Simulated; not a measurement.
## Single-point calculation, with input and output: PtTe₂

- system: PtTe₂ (3 atoms in the cell)
- method: DFT, PBEsol, plane waves, PAW, no spin polarisation

The structure was built on a prototype by a generator. The run did not end well. The geometry comes from this level: r2scan-rvv10.

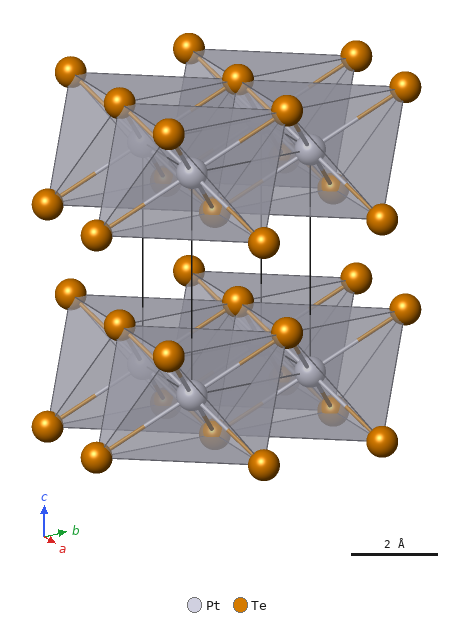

Figure 1. The input geometry (polyhedral view of the cell of the calculation, seen slightly off an axis; polyhedra are completed across the faces of the cell).

The input
```yaml
crystal:
  lattice:
    - [4.0381770495, 0.0, 0.0]
    - [-2.0190885248, 3.4971639098, 0.0]
    - [0.0, 0.0, 5.3109615756]
  atoms:
    - { symbol: Pt, position: [0.0, 0.0, 0.0] }
    - { symbol: Te, position: [0.3333333333, 0.6666666667, 0.2568463255] }
    - { symbol: Te, position: [0.6666666667, 0.3333333333, 0.7431536745] }
kpoints:
  mp_grid: { grid: [6, 6, 4] }
hamiltonian:
  xc: pbesol
scf:
  occupations: { method: fermi_dirac, width: 0.02 }
  n_extra_bands: 4
  max_iter: 1
output:
  forces: true
  stress: true
  eigenvalues: true
```

Launch command:
```bash
dft run input.yaml --threads 4 --pin off --max-ram 3686MiB --backend cpu --events-out ev --progress --plain --runs-dir out
```

Output
```
scf.n_extra_bands = 4 over 25 filled bands (N_el = 50.0): the run solves 29 bands
Engine: dft, x86_64-unknown-linux-gnu
Pseudopotentials: kind: paw
Pseudopotential: Pt, paw, valence charge 18, recommended cutoff 420 eV (normal), Pt.paw
Pseudopotential: Te, paw, valence charge 16, recommended cutoff 420 eV (normal), Te.paw
Functional definition: PBEsol
  exchange = pbesol_x
  correlation = pbesol_c
Crystal: 3 atoms, lattice volume = 75.002 Å³
Basis set: ecut = 420 eV, 1433 PW (Γ), exchange–correlation on 54×54×72 points (8 copies of the dense FFT grid, shifted against one another)
Bands: 29, of which v1, the nominal top of the filled ones, is band 25 counted from 1 (24 counted from 0)
Symmetry: 12 space group operations
Space group: P-3m1 (ITA 164), of the structure as read, at distance tolerance 4.2e-5 Å
k-points: 24 of 144
Non-local potential: Pt, projectors of the file, l = 0: 3, l = 1: 2, l = 2: 2, l = 3: 1
Non-local potential: Te, projectors of the file, l = 0: 2, l = 1: 2, l = 2: 2, l = 3: 2
PAW form: soft (Blöchl's): semilocal exchange-correlation on the pseudo side does not see the compensation charge
PAW frozen core: Pt, regenerated for the run's functional, and the local potential with it (the file was generated under x = pbe(κ = 0.804, μ = 0.2195149727645171), c = pbe(β = 0.06672455060314922))
PAW frozen core: Te, regenerated for the run's functional, and the local potential with it (the file was generated under x = pbe(κ = 0.804, μ = 0.2195149727645171), c = pbe(β = 0.06672455060314922))
PAW one-centre angular grid: Pt, 590 points (default); XC on 64 Gauss nodes
PAW one-centre angular grid: Te, 590 points (default); XC on 64 Gauss nodes
Initial density: superposition of atomic densities (neutral atoms: chi_scale 0, normalization atom), corrected by the library's trained network
Initial wavefunctions: pseudopotential atomic-orbital guess
Functional: x = pbesol(κ = 0.804, μ = 0.12345679012345678), c = pbesol(β = 0.046)
SCF iter   1: F=—  HF=-26188.067060 eV  |F-HF|=—  |Δ(HF+E_count)|=         —  Δρ=4.74e-3  dr2=1.75e-2  ethr=1.77e-3  ⟨swp⟩=5.5  Hψ=6687  notcnv=0
preconditioner: auto → LDOS  [insulator: Δε(μ)=0.080 eV  Ē_g=8.141 eV  σ=0.020 eV  W_gap=0.76  n_scr=22 (ndim 8)  ℏωp=20.1 eV  f_vac=0.015  D(μ)=0.88/eV (n_scr^D=2)  ε∞_Penn≈7.1  β→1.0]
Error: did not converge after 1 iterations: dr2 = 1.75e-2 (threshold 1.00e-7), under the density mixer `msr1`, which `scf.mixing.algorithm: auto` chose by the deck's other keys (type `scf.mixing.algorithm: msr1` to keep it); raise `scf.max_iter`, which need not help a stalled SCF, or adjust the mixing (`scf.mixing`) or, under a smearing, its width (`scf.occupations.width`, in either direction: another width is another result); this SCF holds its density and magnetisation to the symmetry operations that it keeps, and cannot end on a state that breaks one of them: if the state sought breaks one, re-run with `crystal.symmetry.detect: false`, without `crystal.symmetry.time_reversal: true`, on a non-collinear deck whose state breaks time reversal, with `crystal.symmetry.time_reversal: false` beside it (there exact exchange or a DFT+U term alone can polarise the run; a magnetic state wants starting moments), where the deck allows it (that run may end on another state, and need not converge either); this run sums exchange and correlation on more points than the dense box has (`basis.xc_grid`), where a deck that converges on the dense box may not converge: try another level (where the key is left out runs that use forces, runs that use the stress, dielectric runs by a finite field, finite-displacement phonons, runs of phonons.displacement_patterns under a GGA or a meta-GGA, phonons by method: dfpt, dielectric runs by the response, runs on support functions, runs on PAW files under a meta-GGA or a hybrid on one, runs at kind: all_electron or under a hybrid on a GGA, runs under a text's formulas of a gradient, and runs on PAW files that evaluate rPW86 or Becke's exchange or LYP's correlation can take a finer level, which can go by the root key accuracy; a number is taken as typed), or, where it is served, `1`, the dense box, on which forces and the stress change with where the atoms sit on the grid; a lower level also moves a field's Born charges, by the response (dielectric, § Limitations, in the input reference) or by a finite field; under a meta-GGA, try another mixer (`scf.mixing.algorithm: anderson` or `broyden`); mind that the stability of the state on which such a run converges can go unchecked at the default of `scf.lower_state_search`; see `basis.xc_grid`, Limitations — the other mixer that `auto` picks from is left to try (`scf.mixing.algorithm: broyden`); it can need more iterations, either can converge an SCF that the other leaves open, and the two can end on different states; the input reference at `scf.mixing.algorithm` says more, and from which start to try it
```

What the run reported

- outcome: not converged
- space group (tolerance 0.01 Å): P-3m1 (164)
- hardware: 4 threads of an x86-64 CPU, shared host
- wall time: 1.6 s (CPU time 3.5 s)
- peak memory: 0.39 GiB

Some settings of this run were drawn to be unusual or wrong. The run did not converge. Its last values are not results.
